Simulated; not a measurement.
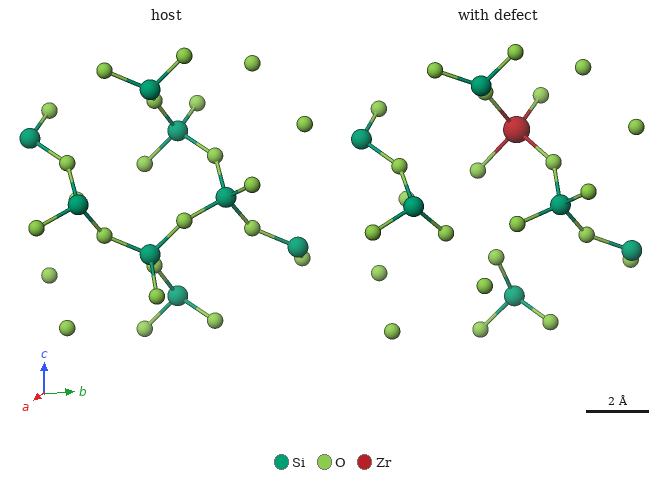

Left: perfect SiO2. Right: the same region with a pair of point defects, after relaxing the atoms in a supercell of 72 sites. The picture is a ball-and-stick view of the atoms within 5.4 Å of one point, in a slice 5.0 Å thick across the line of sight, seen slightly off an axis.

Method: DFT, PBEsol, PAW, plane waves. (plane-wave cutoff 420 eV; k-point mesh 1 × 1 × 1; mesh shifted by (0.25, 0.25, 0.25); collinear spin) Fermi-Dirac smearing of 0.01 eV. The axes drawn are those of the host's conventional cell.

Q: Which defect is it?

A: A silicon atom is replaced by zirconium and a silicon atom is taken out (a vacancy), the two sites 4.4 Å apart.

The charge state of the cell is 0.

Q: What does the relaxation do around it?

A: In the host the Si atom has 4 O at 1.62 Å; the Zr atom ends with 4 O at 1.92 to 1.96 Å. Around the empty Si site the host had 4 O at 1.62 Å; after relaxation the nearest atoms are 2 O at 1.18 to 1.37 Å. Of the host's atoms, an oxygen atom moves furthest from its site, by 0.57 Å. The Zr atom itself moves about 0.22 Å from where it was put, the exact value depending on how a shift of the host is counted. The cell's net moment is 2.00 μB.

Time and hardware: the PBEsol relaxation behind this (71 atoms in its input) took 18 s (wall time) on one NVIDIA GB200 GPU, with 8 threads of Arm Neoverse V2. Launch command: `dft run in.yaml --threads 8 --pin off --max-ram 118750MiB --runs-dir r --events-out ev --progress --plain --backend cuda --devices 0, --max-vram 170GiB`. The machine was shared, so the time is rough. The program was a development build.
